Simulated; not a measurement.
AlGa$_{2}$N$_{2}$: geometry relaxation (part 2 of 2)

Continued. System: AlGa$_{2}$N$_{2}$ (I4/mmm, 5 atoms in the cell). Method: DFT PBE, scalar-relativistic, plane waves, PAW, no spin polarisation; cutoff 420 eV, 12×12×12 k-mesh, Gaussian smearing of 0.1 eV. The structure was made by a generator, so it may or may not be a known phase.

Geometry of the input (Å; fractional positions):
```
-2.0643  2.0643  4.6207
2.0643  -2.0643  4.6207
2.0643  2.0643  -4.6207
Al 0.5000  0.5000  0.0000
Ga 0.7500  0.2500  0.5000
Ga 0.2500  0.7500  0.5000
N  0.3004  0.3004  0.0000
N  0.6996  0.6996  -0.0000
```

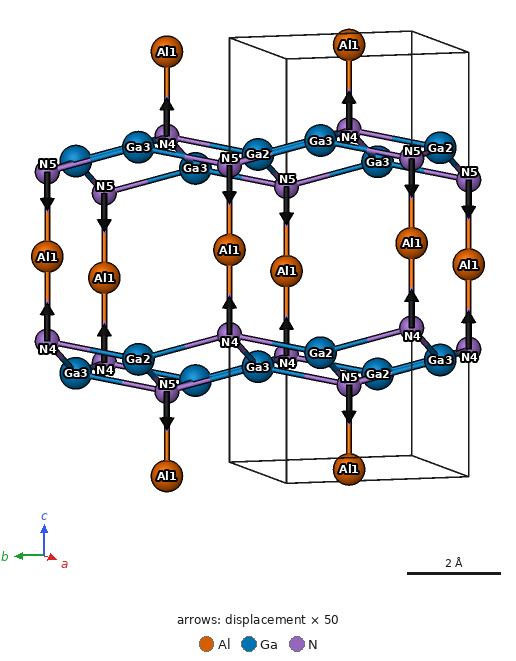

Figure 1. The starting structure with the displacements (without the part carried along by the change of the cell) as black arrows, magnified 50 times (ball-and-stick view of the cell 2 times as large as that of the calculation, set on its symmetry axes, repeated 1 × 2 × 1, seen at an oblique angle). The energy falls by 0.5 meV per atom in 3 geometry steps. The largest force component goes from 0.1 to 0.0036 eV/Å. The pressure goes from 0.43 to −0.02 GPa. The largest moves relative to the cell, 0.017 Å, are those of N4 and N5. Ga and Al stay in place. The drawn cell changes as follows: a = b 4.129 → 4.142 Å (+0.3 %), c 9.241 → 9.296 Å (+0.6 %); the volume changes by +1.2 %. Among the contacts that change: Ga2–N4 2.116 → 2.127 Å, Al1–N4 1.845 → 1.839 Å. The space group stays I4/mmm (No. 139). The energy change given includes the shifts at the re-selections in mid-walk, which come without any move. A last SCF at the same geometry on a re-selected plane-wave basis shifts the energy by next to nothing (0.0 meV per atom). (Atoms are counted from 1 in the order of the input.)

```
basis re-selected at this cell: Δ(F+E_penalty+E_count) = -2.159e-4 eV, ΔP = +0.002 GPa vs the last step (what re-selecting the basis moved, of the pressure what is left beyond the Pulay correction that the steps carried, after the strain that the cell walked since its last selection, with what the two solves' SCF thresholds leave and, on support functions, any second-order correction that the steps lacked; it is no measure of the basis error at this ecutwfc). This SCF's stress stands 1.90e-2 GPa from its target on what of the cell is left free (relax.cell.stress_tol is 5.00e-2 GPa) and its largest allowed force component is 3.60e-3 eV/Å (relax.f_tol is 1.00e-2 eV/Å): within both
SCF converged after 4 iterations
Free energy (F): -8869.808230 eV
Harris-Foulkes:  -8869.808230 eV  (|F-HF|=1.82e-11)
Internal energy: -8869.800186 eV  (E = F + TS)
E sigma→0 (E₀):  -8869.804208 eV
Entropy (-TS):   -0.008045 eV (-1.609 meV/atom)
Fermi energy:    7.738112 eV
--- Per-component energies (eV) ---
  E_band       = -144.877638
  E_kinetic    = 511.176870
  E_local      = -5383.654748  (includes V_loc(G=0)·N_el)
  E_nonlocal   = 956.129047
  E_hartree    = 2468.514072
  E_xc         = -295.108749
  E_vxc        = -293.874802  (∫ρ·V_xc dr)
  E_paw        = -4703.461911  (= ΣΔE_a)
  E_vpaw       = -871.682282  (= ΣTr[D̂ρ^β])
  E_aug_tail   = -0.000040  (compensation charges beyond the density's cutoff)
  E_ewald      = -2423.394726
  E_smearing   = -0.008045  (= −TS)
  E_closure    = 0.000000  (closes the sum)
  Σ components = -8869.808230   (vs F -8869.808230, Δ=0.00e0)
--- Forces (eV/Å), atoms counted from 1 ---
  atom   1  Al    -0.00000000     0.00000000     0.00000000
  atom   2  Ga     0.00000000     0.00000000     0.00000000
  atom   3  Ga     0.00000000     0.00000000     0.00000000
  atom   4  N      0.00000000     0.00000000     0.00359780
  atom   5  N      0.00000000     0.00000000    -0.00359780
  max |Σ_I F_I| component: 1.30e-18 eV/Å
--- Stress (GPa, compression-positive) ---
       -0.016147      -0.000000       0.000000
       -0.000000      -0.016147       0.000000
        0.000000       0.000000      -0.019045
  P = ⅓ Tr σ = -0.0171 GPa (-0.171 kbar)
--- Band table (eV; the first three rows and the last of 163) ---
  k-point 0: bands = ["-9.7293", "-9.1890", "-7.9292", "-7.8496", "-7.8496", "-7.7366", "-7.7366", "-7.7226", "-7.6487", "-7.5692", "-7.5210", "-5.6835", "1.1270", "1.1270", "1.5724", "2.6815", "3.8391", "3.8391", "4.0614", "5.5498", "9.4787", "10.2826", "10.4602", "10.8200", "10.8200"]
  k-point 1: bands = ["-9.6642", "-9.1588", "-7.9204", "-7.8553", "-7.8421", "-7.7485", "-7.7388", "-7.7263", "-7.6615", "-7.5567", "-7.5382", "-5.7814", "0.8595", "1.1657", "1.4986", "2.9012", "2.9994", "3.8318", "4.9123", "6.0225", "8.9702", "9.9402", "10.3797", "11.1344", "11.5893"]
  k-point 2: bands = ["-9.4797", "-9.0697", "-7.9098", "-7.8532", "-7.8222", "-7.7801", "-7.7603", "-7.7266", "-7.6953", "-7.5794", "-7.5242", "-6.0471", "0.3001", "1.1296", "1.3333", "2.3105", "3.4380", "3.7920", "5.7575", "7.1761", "8.3837", "9.6451", "10.1802", "11.4717", "12.9234"]
  k-point 162: bands = ["-9.5967", "-9.2642", "-7.9289", "-7.8465", "-7.8465", "-7.7375", "-7.7375", "-7.7278", "-7.6486", "-7.5210", "-7.4729", "-5.9386", "0.9524", "0.9801", "0.9801", "2.5465", "4.0518", "4.0518", "5.0825", "6.7911", "7.5534", "11.5734", "11.6503", "11.6503", "12.0591"]
--- Relaxed structure (4 steps of the walk, 4 accepted, 2 SCFs on fresh bases) ---
  F+E_penalty+E_count = -8869.80823016 eV   max|allowed force component| = 3.598e-3 eV/Å   (the final SCF, on the basis selected at the relaxed cell)
  cell:  # Å, volume = 79.7313 Å³
    - [-2.0708224550253975, 2.0708224550253975, 4.6481825465883135]
    - [2.0708224550253975, -2.0708224550253975, 4.6481825465883135]
    - [2.0708224550253975, 2.0708224550253975, -4.6481825465883135]
  atoms:
    - { symbol: Al, position: [0.49999999999999994, 0.49999999999999994, 7.417421028926827e-35] }
    - { symbol: Ga, position: [0.7499999999999999, 0.25, 0.49999999999999994] }
    - { symbol: Ga, position: [0.25, 0.7499999999999999, 0.49999999999999994] }
    - { symbol: N, position: [0.30221930312396733, 0.30221930312396733, 1.5252378764976483e-34] }
    - { symbol: N, position: [0.6977806968760327, 0.6977806968760327, 1.4815787390976486e-34] }
```

**Trajectory as extended XYZ (Å, eV, eV/Å), 6 frames, from step=1 to step=6**
```
5
Lattice="-2.0643 2.0643 4.6207 2.0643 -2.0643 4.6207 2.0643 2.0643 -4.6207" Properties=species:S:1:pos:R:3:forces:R:3 step=1 energy=-8869.80563 pressure_GPa=0.43
Al    0.0000    0.0000    4.6207    0.0000   0.0000   0.0000
Ga    0.0000    2.0643    2.3104    0.0000   0.0000   0.0000
Ga    2.0643    0.0000    2.3104    0.0000   0.0000   0.0000
N     0.0000    0.0000    2.7758    0.0000   0.0000   0.1021
N     0.0000    0.0000    6.4657    0.0000   0.0000  -0.1021
5
Lattice="-2.0664 2.0664 4.6283 2.0664 -2.0664 4.6283 2.0664 2.0664 -4.6283" Properties=species:S:1:pos:R:3:forces:R:3 step=2 energy=-8869.80634 pressure_GPa=0.24
Al    0.0000    0.0000    4.6283    0.0000   0.0000   0.0000
Ga    0.0000    2.0664    2.3142    0.0000   0.0000   0.0000
Ga    2.0664    0.0000    2.3142    0.0000   0.0000   0.0000
N     0.0000    0.0000    2.7846    0.0000   0.0000   0.0832
N     0.0000    0.0000    6.4721    0.0000   0.0000  -0.0832
5
Lattice="-2.0702 2.0702 4.6447 2.0702 -2.0702 4.6447 2.0702 2.0702 -4.6447" Properties=species:S:1:pos:R:3:forces:R:3 step=3 energy=-8869.80663 pressure_GPa=0.04
Al    0.0000    0.0000    4.6447    0.0000   0.0000   0.0000
Ga    0.0000    2.0702    2.3224    0.0000   0.0000   0.0000
Ga    2.0702    0.0000    2.3224    0.0000   0.0000   0.0000
N     0.0000    0.0000    2.8065    0.0000   0.0000  -0.0021
N     0.0000    0.0000    6.4829    0.0000   0.0000   0.0021
5
Lattice="-2.0702 2.0702 4.6447 2.0702 -2.0702 4.6447 2.0702 2.0702 -4.6447" Properties=species:S:1:pos:R:3:forces:R:3 step=4 energy=-8869.80819 pressure_GPa=0.07
Al    0.0000    0.0000    4.6447    0.0000   0.0000   0.0000
Ga    0.0000    2.0702    2.3224    0.0000   0.0000   0.0000
Ga    2.0702    0.0000    2.3224    0.0000   0.0000   0.0000
N     0.0000    0.0000    2.8065    0.0000   0.0000  -0.0024
N     0.0000    0.0000    6.4829    0.0000   0.0000   0.0024
5
Lattice="-2.0708 2.0708 4.6482 2.0708 -2.0708 4.6482 2.0708 2.0708 -4.6482" Properties=species:S:1:pos:R:3:forces:R:3 step=5 energy=-8869.80801 pressure_GPa=-0.02
Al    0.0000    0.0000    4.6482    0.0000   0.0000   0.0000
Ga    0.0000    2.0708    2.3241    0.0000   0.0000   0.0000
Ga    2.0708    0.0000    2.3241    0.0000   0.0000   0.0000
N     0.0000    0.0000    2.8095    0.0000   0.0000   0.0036
N     0.0000    0.0000    6.4868    0.0000   0.0000  -0.0036
5
Lattice="-2.0708 2.0708 4.6482 2.0708 -2.0708 4.6482 2.0708 2.0708 -4.6482" Properties=species:S:1:pos:R:3:forces:R:3 step=6 energy=-8869.80823 pressure_GPa=-0.02
Al    0.0000    0.0000    4.6482    0.0000   0.0000   0.0000
Ga    0.0000    2.0708    2.3241    0.0000   0.0000   0.0000
Ga    2.0708    0.0000    2.3241    0.0000   0.0000   0.0000
N     0.0000    0.0000    2.8095    0.0000   0.0000   0.0036
N     0.0000    0.0000    6.4868    0.0000   0.0000  -0.0036
```

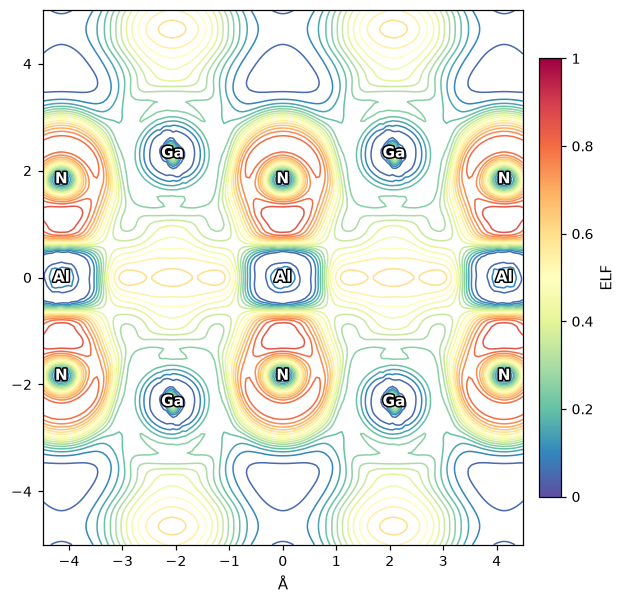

Figure 2. ELF on the (010) plane of the conventional cell. Atoms in the plane: Al, Ga and N. Al–N (1.84 Å): the ELF is about 0.90 at the midpoint. Ga–N (2.13 Å): the ELF is about 0.35 at the midpoint; no shared pair; the contact is polar. 5. The strong features right at Ga lie inside the PAW spheres (semicore, d or f shells) and say nothing about bonding. In a PAW calculation such maps are meaningful between the atoms, not at the nuclei.

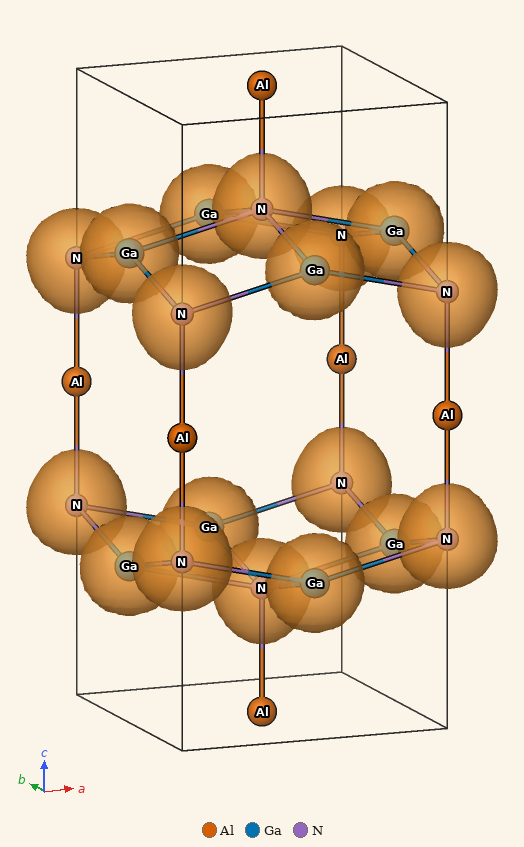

Figure 3. Isosurface of the valence charge density (pseudo) at 1 e/Å³ (orange), seen slightly off an axis. Sticks mark near contacts. The outline is the cell set on symmetry axes. At this value the density breaks into separate islands; it holds about 65 % of the electrons treated as valence (semicore included). It is pinched off along the Al–N (1.84 Å) and Ga–N (2.13 Å) contacts. On the grid the lowest density along these lines, outside the cores, is 0.63 e/Å³ (Al–N, 1.84 Å) and 0.5 e/Å³ (Ga–N, 2.13 Å).

**Summary**

| quantity | value |
| --- | --- |
| outcome | converged |
| space group (tolerance 0.01 Å) | I4/mmm (139) |
| electrons treated | 39 |
| free energy | −8869.8082 eV |
| Fermi energy | 7.738 eV |
| gap on the k-point mesh | none (metallic) |
| pressure | −0.02 GPa |
| final volume | 79.73 Å³ |
| largest force (length of the vector) at the end | 0.004 eV/Å |
| final cell | a = 5.494 Å, b = 5.494 Å, c = 5.494 Å, α = 135.71°, β = 135.71°, γ = 64.43° |
| hardware | 1 thread of Intel Xeon @ 2.50GHz (Skylake/Cascade Lake), 189 GiB of memory available, shared host |
| wall time | 3.8 min |
| peak memory | 0.6 GiB |

**Remarks**

The cell holds an odd number of electrons but the run has no spin polarisation.
